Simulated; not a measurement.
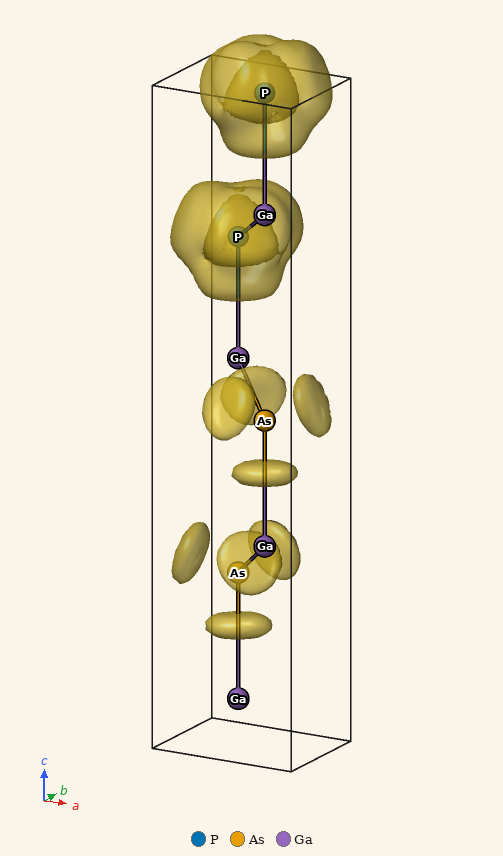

The picture shows: Ga2AsP. Isosurface of the electron localisation function at 0.7 (yellow), seen slightly off an axis. Core shells and regions of very low density are left out. Sticks mark near contacts.

Space group P3m1; started from the ordered alloy on wurtzite lattice prototype, which need not be the ambient phase; computed pressure about 3 GPa in this cell.

These are results of DFT, PBE, plane waves, PAW, not measurements.

Core electrons are frozen (PAW), and the valence fields are smoothed inside the atomic spheres.

```cif
data_structure
_symmetry_space_group_name_H-M 'P 1'
_symmetry_Int_Tables_number 1
_cell_length_a 3.9186
_cell_length_b 3.9186
_cell_length_c 12.9193
_cell_angle_alpha 90.000
_cell_angle_beta 90.000
_cell_angle_gamma 120.000
_cell_volume 171.80
loop_
_atom_site_label
_atom_site_type_symbol
_atom_site_fract_x
_atom_site_fract_y
_atom_site_fract_z
_atom_site_occupancy
P1 P 0.66667 0.33333 0.99670 1
As1 As 0.66667 0.33333 0.50264 1
P2 P 0.33333 0.66667 0.75302 1
As2 As 0.33333 0.66667 0.24631 1
Ga1 Ga 0.66667 0.33333 0.81279 1
Ga2 Ga 0.66667 0.33333 0.31289 1
Ga3 Ga 0.33333 0.66667 0.56964 1
Ga4 Ga 0.33333 0.66667 0.05601 1
```

### What do the ELF domains correspond to?

The surface consists of eight regions between bonded As–Ga atoms (shared pairs) and two regions on P in which the atom's valence shell and bonds are merged, counted in one cell of 8 atoms. Any copies at cell faces, edges or corners count once. Along the contacts the grid gives the following. Ga–P (2.37 Å): the ELF peaks at about 0.90 in the valence shell of P, 0.7 Å from its nucleus, and is about 0.75 at the midpoint. Ga–As (2.42 Å): the ELF peaks at about 0.80 between the atoms; localised, covalent bonding.

### Does the calculation make it a metal, or give it a gap?

It is gapped, with a Kohn–Sham gap of 0.83 eV at the computed k-points (the band edges may lie off the mesh, which would make the gap smaller).

The PBE band structure behind this (8 atoms in its input) took 32 s of wall time on 2 threads of AMD EPYC 7R13 (Zen 3), with a peak memory of 0.95 GiB. Launch command: `dft run input.yaml --threads 2 --pin off --max-ram 29491MiB --backend cpu --events-out ev --progress --plain --runs-dir out`. The host was shared with other jobs. The program was a development build.
